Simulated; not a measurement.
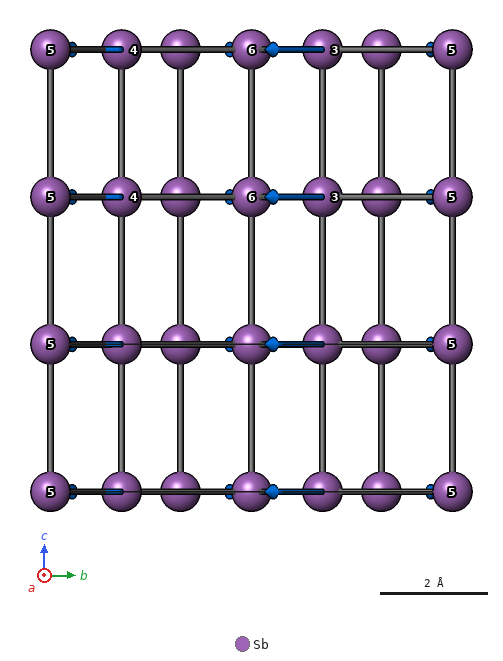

A relaxation of a crystal of Sb (a generated structure, set up in P4/mbm) (coarse preliminary run). The starting structure is drawn; blue arrows show the displacements (the part carried along by the change of the cell is left out), magnified 3 times.

The picture is a ball-and-stick view of the cell of the calculation, repeated 1 × 1 × 3 with one cell outlined, seen along the a axis.

Level of theory: DFT PBE, scalar-relativistic, plane waves, PAW. Set-up: plane-wave cutoff 420 eV; k-point mesh 2 × 2 × 6; occupations gaussian; smearing width 0.1 eV; no spin polarisation; cell and atoms relaxed; force threshold 0.04 eV/Å; at most 70 steps.

Question: What happened in the run?

Answer: The energy falls by 595 meV per atom in 5 accepted moves (7 points after the start). Largest force component: 0.86 eV/Å at the start, 0.0078 eV/Å at the end. Pressure: 20.85 GPa at the start and 0.16 GPa at the end. The line search rejected the trial step at point 4 of the run, counted from 0. The SCF was repeated once at an unchanged geometry on a basis and grid sized afresh for the cell, which shifted the energy by 3.0 meV per atom at most. The largest moves relative to the cell, 0.52 Å, are those of Sb atoms. The volume changes by +25.8 %, with a = b 7.561 → 8.016 Å (+6.0 %), c 2.773 → 3.103 Å (+11.9 %). Near-neighbour distances that change, for instance: Sb–Sb 3.781 → 2.963 Å, Sb–Sb 2.786 → 3.140 Å, Sb–Sb 2.773 → 3.103 Å. Bond angles that change, for instance: Sb–Sb–Sb 147.4° → 129.0°. The space group stays P4/mbm (No. 127).

Limits of the set-up: the k-point mesh may be coarse for a cell with partly filled bands.

Run time: the PBE cell relaxation behind this (6 atoms in its input) needed 70 s of wall time on one thread of Arm Neoverse V1, with a peak memory of 0.45 GiB. The command was `dft run input.yaml --threads 1 --pin off --max-ram 2560MiB --backend cpu --events-out ev --progress --plain --runs-dir out`. The host was shared, and the program was a development build.
